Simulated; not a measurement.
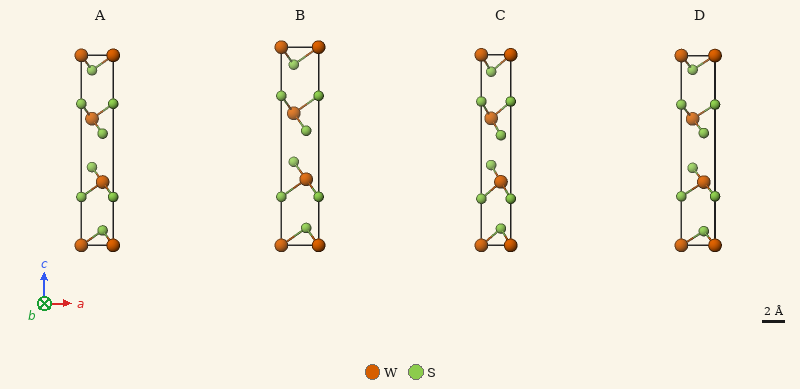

4 geometries from one relaxation of a crystal of WS2 (built on the CdCl2 (3R octahedral) bulk type), in shuffled order. The picture is a ball-and-stick view of the conventional cell (3 times the calculation's cell), seen along the b axis. Lengths and directions refer to the drawn axes.

All numbers below come from an electronic-structure code, DFT, PBE-D3(BJ), plane waves, PAW. Settings: plane-wave cutoff 420 eV; k-point mesh 6 × 6 × 6; occupations fermi dirac; smearing width 0.02 eV; no spin polarisation; cell and atoms relaxed; force threshold 0.005 eV/Å.

Question: Put them in the order of the run, from the start to the converged end.

Answer: B, D, A, C. They are steps 0, 2, 3, 10, at +1540 meV per atom, +372 meV per atom, +158 meV per atom relative to the last. The largest moves relative to the cell, 0.006 Å, are those of S atoms. W stays in place. The drawn cell changes as follows: a = b 4.027 → 3.173 Å (−21.2 %), c 18.570 → 17.852 Å (−3.9 %); the volume changes by −40.3 %. Near-neighbour distances that change, for instance: W–W 4.027 → 3.173 Å, S–W 2.843 → 2.419 Å. Bond angles that change, for instance: W–S–W 90.2° → 82.0°, S–W–S 89.8° → 98.0°, S–W–S 90.2° → 82.0°. The space group stays R-3m (No. 166). After 9 accepted moves (10 points after the start) the energy has fallen by 1540 meV per atom. Largest force component: 3.2 eV/Å at the start, 0.0018 eV/Å at the end. The pressure goes from −25.10 to 0.00 GPa. The SCF was repeated once at an unchanged geometry on a basis and grid sized afresh for the cell, which shifted the energy by 0.6 meV per atom at most.

Run time: the PBE-D3(BJ) relaxation behind this (3 atoms in its input) needed 14 s on 2 threads of Arm Neoverse V1, with a peak memory of 0.34 GiB. Command: `dft run input.yaml --threads 2 --pin off --max-ram 2211MiB --backend cpu --events-out ev --progress --plain --runs-dir out`. The host was shared with other jobs. The program was a development build.
